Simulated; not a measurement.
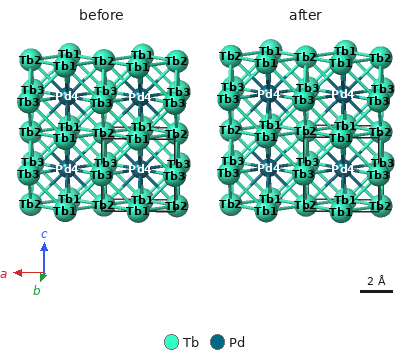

The structure of a crystal of Tb3Pd (a generated structure, set up in Pm-3m) (coarse preliminary run) before (left) and after (right) a relaxation, at one scale.

Style: ball-and-stick. Shown: the cell of the calculation, repeated 2 × 1 × 2 with one cell outlined, from a free direction.

All numbers below come from an electronic-structure code, DFT PBE, scalar-relativistic, plane waves, PAW; 4f electrons in the core of a trivalent norm-conserving potential. Settings: plane-wave cutoff 690 eV; k-point mesh 4 × 4 × 4; occupations gaussian; smearing width 0.1 eV; no spin polarisation; cell and atoms relaxed; force threshold 0.04 eV/Å; at most 70 steps.

Question: What changed between the two?

Answer: The atoms keep their places relative to the cell (all moves are under 0.005 Å). The drawn cell changes as follows: a = b = c 4.583 → 4.702 Å (+2.6 %); the volume changes by +7.9 %. Among the contacts that change: Tb1–Pd4 3.241 → 3.325 Å, Tb1–Tb2 3.241 → 3.325 Å. The space group stays Pm-3m (No. 221). Over 2 accepted moves (3 points after the start) the energy falls by 25.1 meV per atom. All forces vanish by symmetry, so only the cell relaxes. The pressure goes from 4.61 to −0.13 GPa. At 1 point the geometry stayed and the basis and grid were re-selected for the new cell (energy shift of 0.3 meV per atom at most each time).

The PBE cell relaxation behind this (4 atoms in its input) took 60 s on one thread of Intel Xeon at 2.5 GHz (Skylake/Cascade Lake), with a peak memory of 0.43 GiB. The command was `dft run input.yaml --threads 1 --pin off --max-ram 2560MiB --backend cpu --events-out ev --progress --plain --runs-dir out`. The host was shared, so the time is rough. The program was a development build.
